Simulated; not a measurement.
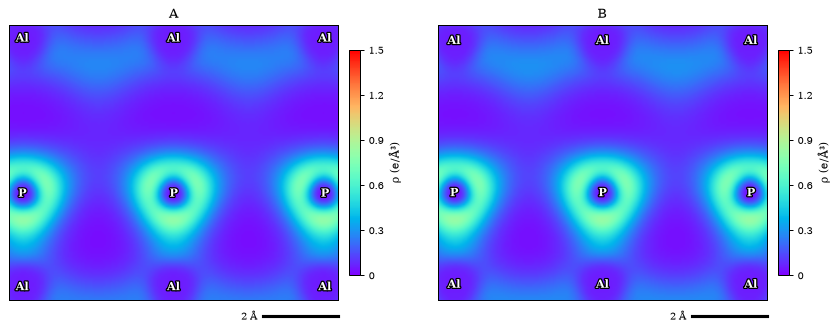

AlP. The valence pseudo-density of two cells that differ in size, on the (100) plane of each (indices in the axes of the calculation cell), at one length scale and on one colour scale; one has 21.8 and the other 23.1 Å³ an atom.

Space group P6₃mc; started from the wurtzite prototype, which need not be the ambient phase.

These are results of DFT, r2SCAN, plane waves, PAW, not measurements.

Core electrons are frozen (PAW), and the valence fields are smoothed inside the atomic spheres.

Which panel shows the smaller cell, and what does the compression change?

Panel B is the smaller cell, by 6 % in volume. From the larger cell to the smaller, one Al–P contact goes from 2.48 to 2.43 Å, and the density at its midpoint from 0.45 to 0.49 e/Å³; the pressure goes from −8 to −4.7 GPa.

Of two timed runs behind this (r2SCAN single point; inputs of 4 atoms), the shorter needed 6.8 s of wall time and the longer 8 s, on 2 threads of AMD EPYC 7R13 (Zen 3). The hosts were shared, so the times are rough. The program was a development build.
